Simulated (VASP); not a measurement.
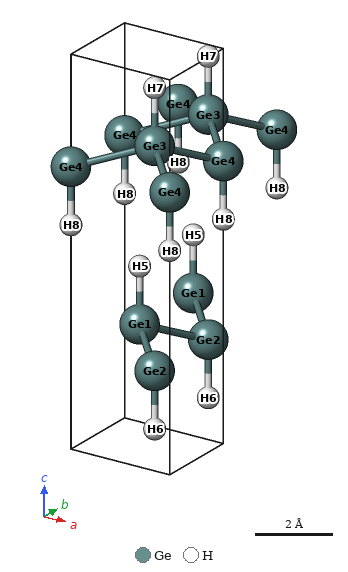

Starting structure of solid GeH (a generated structure, set up in P-3m1). A ball-and-stick model of the cell of the calculation, repeated 1 × 2 × 1 with one cell outlined, seen slightly off an axis.

The run lets cell and atoms move.

Computed with VASP 6.6.1, Kohn-Sham DFT of a periodic cell, PBE with D3(BJ), VASP PAW PBE potentials, recommended.

Input
```
PREC     = Accurate       # precision mode
ENCUT    = 600            # plane-wave cutoff, eV
EDIFF    = 1E-7           # SCF threshold, eV
ISMEAR   = 0              # smearing method
SIGMA    = 0.05           # smearing width, eV
LREAL    = False          # projectors in reciprocal space
LASPH    = True           # aspherical terms in the spheres
NELM     = 60             # most SCF steps
ALGO     = Normal         # electronic algorithm
ISIF     = 3              # what is computed and relaxed
LWAVE    = False          # write WAVECAR
LCHARG   = False          # write CHGCAR
GGA      = PE             # functional
IVDW     = 12             # dispersion correction
IBRION   = 2              # ionic algorithm
NSW      = 60             # ionic steps
EDIFFG   = -0.02          # ionic threshold
```

Command:
```bash
cat potpaw_PBE.64/Ge_d/POTCAR potpaw_PBE.64/H/POTCAR > POTCAR
mpirun -np 1 vasp_std > vasp.out
```

The structure:
```
CELL_PARAMETERS angstrom
4.05000 0.00000 0.00000
-2.02500 3.50740 0.00000
0.00000 0.00000 10.60000
ATOMIC_POSITIONS crystal
Ge 0.33333 0.66667 0.28491
Ge 0.66667 0.33333 0.21509
Ge 0.66667 0.33333 0.78491
Ge 0.00000 0.00000 0.71509
H 0.33333 0.66667 0.43208
H 0.66667 0.33333 0.06792
H 0.66667 0.33333 0.93208
H 0.00000 0.00000 0.56792
```

What does the optimiser find from here?

After 53 geometry steps the energy has fallen by 14.0 meV per atom. Largest force component: 0.25 eV/Å at the start, 0.02 eV/Å at the end. The pressure goes from −0.13 to −0.09 GPa. The largest moves relative to the cell, 0.34 Å, are those of Ge1, Ge2, Ge3, Ge4, H5 and H8. Ge2 goes along +c. By element the largest moves are Ge 0.34 Å, H 0.33 Å. The drawn cell changes as follows: a = b 4.050 → 4.053 Å (+0.1 %), c 10.600 → 10.481 Å (−1.1 %); the volume changes by −1.0 %. Some distances before and after: Ge1–H5 1.560 → 1.542 Å, Ge2–H6 1.560 → 1.551 Å. The space group stays P-3m1 (No. 164).

After the run, drawn alike:

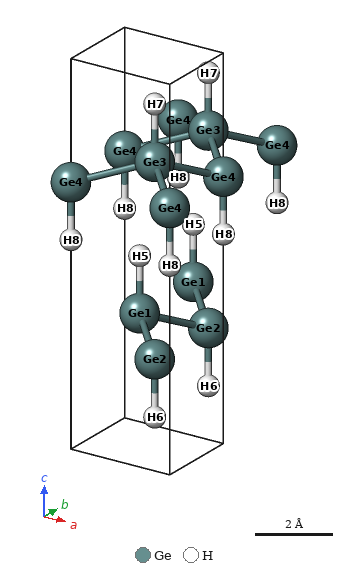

Cost: the PBE+D3(BJ) cell relaxation behind this (8 atoms in its input) needed 85 min (wall time) on one MPI rank of Intel Xeon 6975P-C (Granite Rapids). The host was shared with other jobs.
